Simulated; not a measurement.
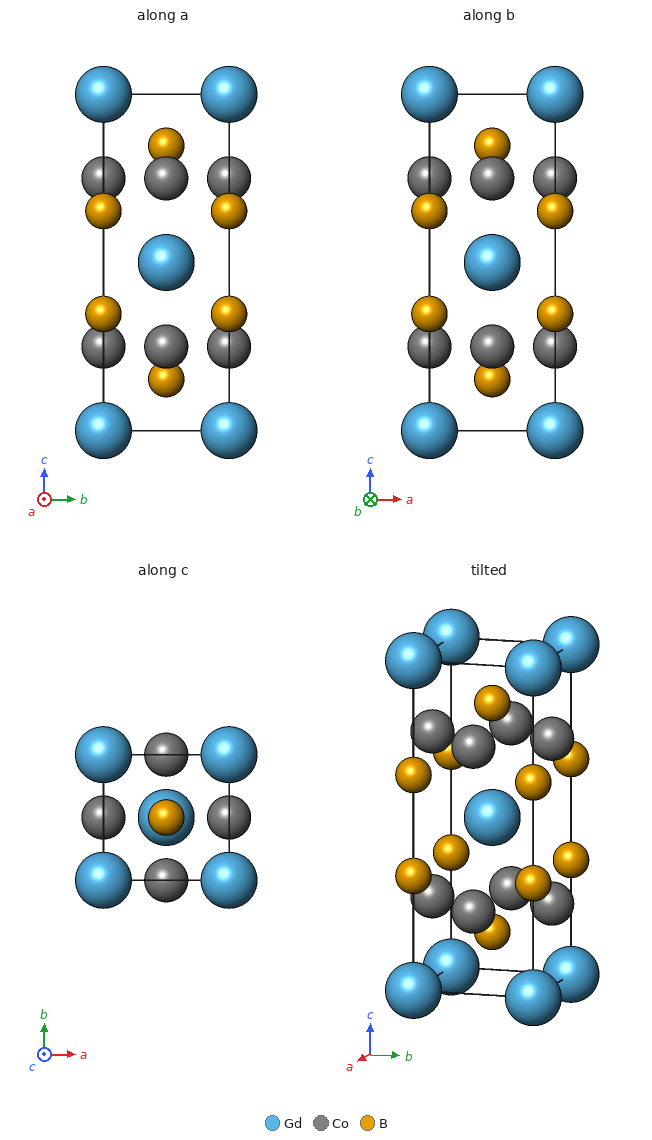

We look at a spheres-only model of the crystal along the a axis, along the b axis, along the c axis and slightly off an axis. One conventional unit cell is framed, with atoms on its boundary repeated.

Lattice parameters: a = 3.517 Å, b = 3.517 Å, c = 9.416 Å, α = 90.00°, β = 90.00°, γ = 90.00°. Put a along x and b in the xy plane.

### Convert the drawing into a POSCAR file, with free fractional coordinates to two decimals.

```
Gd Co B
1.0
     3.517    0.000    0.000
     0.000    3.517    0.000
     0.000    0.000    9.416
Gd Co B
2 4 4
Direct
  0.00 0.00 0.00
  0.50 0.50 0.50
  0.00 0.50 0.25
  0.50 0.00 0.25
  0.50 0.00 0.75
  0.00 0.50 0.75
  0.00 0.00 0.35
  0.50 0.50 0.15
  0.50 0.50 0.85
  0.00 0.00 0.65
```

The structure comes from a structure type filled with these elements by a generator (whether the compound takes this form wasn't checked). The geometry comes from a coarse first relaxation with the program, DFT PBEsol, scalar-relativistic, plane waves, PAW.

Run time: the PBEsol cell relaxation behind this (5 atoms in its input) needed 29 s on 8 threads of Arm Neoverse V1, with a peak memory of 0.66 GiB. The host was shared with other jobs. The program was a development build.
